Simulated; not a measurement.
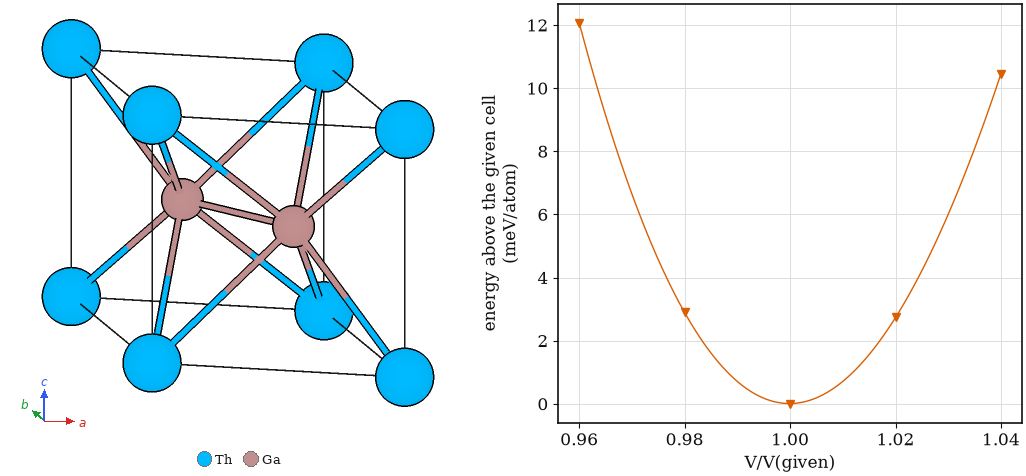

Plotted: energy above the given cell against V/V(given) for ThGa₂, space group P6/mmm (No. 191) (cell built by us, not taken from a database). The conventional cell is drawn beside the plot.

Starting cell:
```yaml
crystal:
  lattice:
    - [4.25189, 0.00000, 0.00000]
    - [-2.12595, 3.68225, 0.00000]
    - [0.00000, 0.00000, 4.24163]
  atoms:
    - { symbol: Th, position: [0.00000, 0.00000, 0.00000] }
    - { symbol: Ga, position: [0.33333, 0.66667, 0.50000] }
    - { symbol: Ga, position: [0.66667, 0.33333, 0.50000] }
```

How it was computed, with an electronic-structure code: plane-wave density functional theory, PAW datasets, Gaussian smearing 0.05 eV: equation of state, the given cell scaled in volume with shape and atoms relaxed at each volume (as far as symmetry leaves them free); third-order Birch-Murnaghan fit. Level: HSE06, no spin polarisation.

- PAW set: soft_2
- wave cutoff: 420 eV
- k mesh: 6×6×6
- symmetry use: detected

V(given) is 22.14 Å³/atom.

**What equilibrium volume and bulk modulus follow from the curve?**

A third-order Birch–Murnaghan fit gives V0 = 22.13 Å³/atom, B0 = 101 GPa and B′ = 4.8.

**Is there a gap?**

No, the levels on the k mesh show a metal at every point.

Note: filled bands differ between k-points; stress loosely converged; the mesh of this hybrid run is coarse for a metal.

The computed values:

```tsv
V/V(given)	energy above the given cell (meV/atom)
0.96	12.07
0.98	2.90
1.00	0.00
1.02	2.74
1.04	10.45
```

Wall time of the runs with 3 atoms in the input, where recorded: HSE06 fixed-volume relaxation (4 runs), 43 to 62 s each; HSE06 single point, 2.9 min. They ran on 4 threads of Intel Xeon 6975P-C (Granite Rapids). Launch command: `dft run input.yaml --threads 4 --pin off --max-ram 8192MiB --backend cpu --events-out ev --progress --plain --runs-dir out`. Each time covers all that its run computed. The hosts were shared, so the times are rough. The program was a development build.
